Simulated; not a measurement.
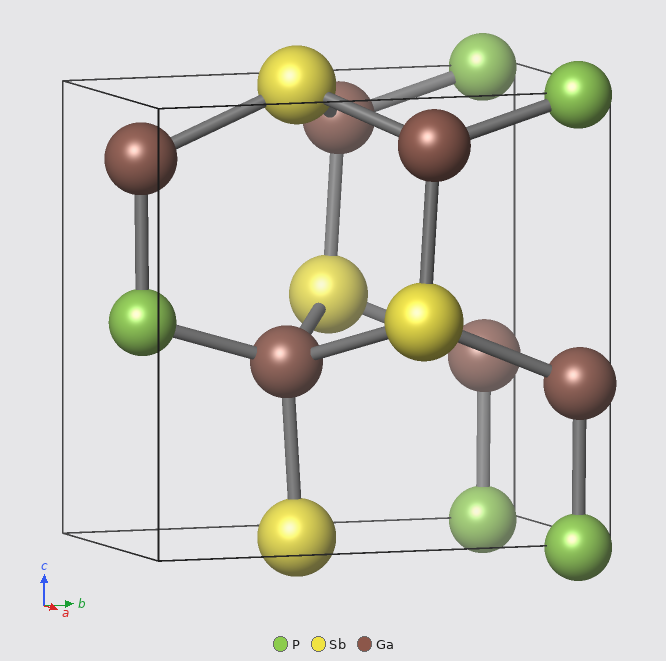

Shown here is a ball-and-stick view of the crystal, taken slightly off an axis. The wireframe shows the conventional unit cell.

Ga2SbP, space group Pmn2_1 (No. 31), a = 4.08 Å, b = 7.09 Å, c = 6.70 Å, α = 90.00°, β = 90.00°, γ = 90.00°.

The numbers come from difference of finished runs, DFT, HSE06, plane waves, PAW, using plane-wave cutoff 420 eV.

Is the electronic structure metallic or gapped?

Answer. A semiconductor at this level, with a gap of 0.56 eV.

The starting point was a structure type filled with these elements by a generator (whether the compound takes this form wasn't checked). Earlier steps of the study, as a rule a relaxation of our own, may have changed the cell and positions, so they can lie some per cent off the listed ones. An electronic-structure calculation with the program was run on it.
